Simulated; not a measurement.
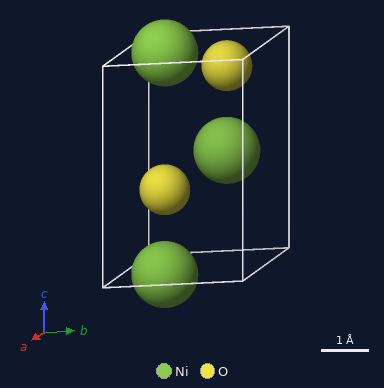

A spheres-only rendering, viewed slightly off an axis. The wireframe shows the conventional unit cell. Cell: a = 3.07 Å, b = 3.07 Å, c = 4.93 Å, α = 90.00°, β = 90.00°, γ = 120.00°.

Provenance: a generated cell, made by putting these elements into a known structure type (the compound may or may not exist in this form); not relaxed. A calculation with the program used it as input.

**What can be read from this drawing?**

The material is NiO. Space group: P6_3mc (No. 186). Lattice: primitive hexagonal. Its structure type: wurtzite. Content of the cell: 2 Ni, 2 O (Z = 2). The neighbours of Ni are four O in a tetrahedral arrangement at about 1.9 Å. Around each O lie four Ni in a tetrahedral arrangement at about 1.9 Å.

The calculation used DFT, PAW plane waves, LDA+U, with a 420 eV plane-wave basis, k-points about 0.32 Å⁻¹ apart, Fermi-Dirac smearing of 0.1 eV, U = 3.55 eV and J = 0.72 eV on Ni d, around-mean-field double counting, collinear spins.

**Which atoms carry magnetic moments in this run, and how do they order?**

The state reached is antiferromagnetic. Sizes: Ni 1.3 μB; net moment 0.0 μB in the run's cell of 8 atoms.

**Does it come out as a metal, or with a gap?**

No gap: in this calculation bands cross the Fermi level.

**What net charge does each kind of atom have (Bader)?**

Ni +1.11 e; O -1.11 e.

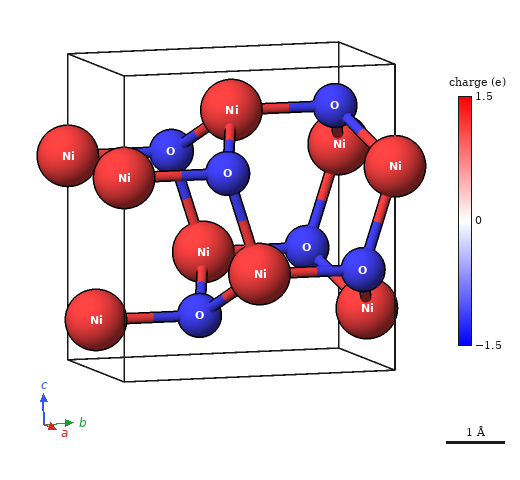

The atoms coloured by those charges. The run's cell of 8 atoms is drawn in a reduced setting, so axes and origin can differ from the first picture.

**Are forces and stress small enough to call this relaxed?**

No. The largest force is 0.47 eV/Å, on O. The pressure is 14.0 GPa, so the cell would expand.

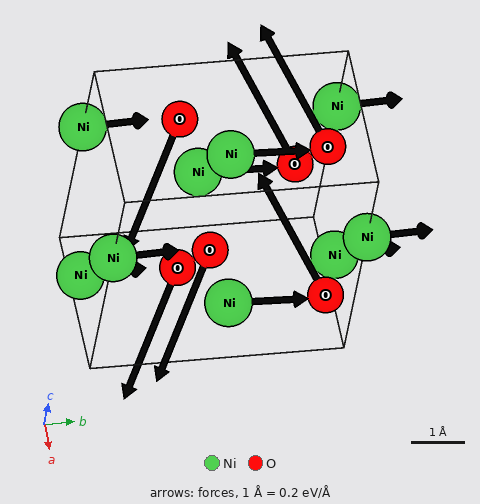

The forces as arrows. The run's cell of 8 atoms is drawn in a reduced setting, so axes and origin can differ from the first picture.

Run time: the run behind this (8 atoms in its input) took 4.6 min on one thread (processor not recorded). The program was a development build.
